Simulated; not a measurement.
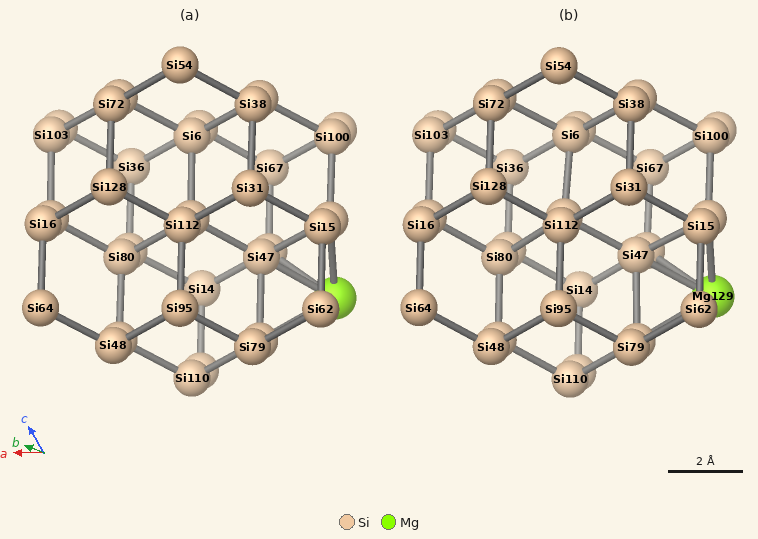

The structure of a defect cell of composition Si128Mg (cell charge +2) before (left) and after (right) a relaxation, at one scale.

The picture is a ball-and-stick view of the atoms within 5.8 Å of the atom that moves most (axes of the cell of the calculation (origin shifted)), seen from a free direction.

Level of theory: DFT, PBEsol, PAW, plane waves. Set-up: plane-wave cutoff 420 eV; k-point mesh 1 × 1 × 1; mesh shifted by (0.25, 0.25, 0.25); no spin polarisation; atoms relaxed in a fixed cell; force threshold 0.03 eV/Å; at most 80 steps.

What changed between the two?

Answer. A Si atom moves most: 0.17 Å along [3 1 1]. By element the largest moves are Si 0.17 Å, Mg 0.06 Å. The cell doesn't change. Some distances before and after: Si–Si 2.348 → 2.434 Å, Mg–Si 2.421 → 2.504 Å, Si–Si 2.368 → 2.434 Å, Mg–Si 2.705 → 2.764 Å. Bond angles that change, for instance: Si–Si–Si 111.8° → 105.5°, Si–Si–Si 110.8° → 106.4°, Si–Si–Si 109.9° → 105.5°. After 4 geometry steps the energy has fallen by 1.703 eV per cell of the calculation. Largest force component: 1.5 eV/Å at the start, 0.0036 eV/Å at the end. The run took 6.2 s on 1 × NVIDIA GB200 with 8 threads of Arm Neoverse-V2, peak memory 2.2 GiB.

Limits of the set-up: the cell is charged, on a uniform background, and energies carry no finite-size correction.
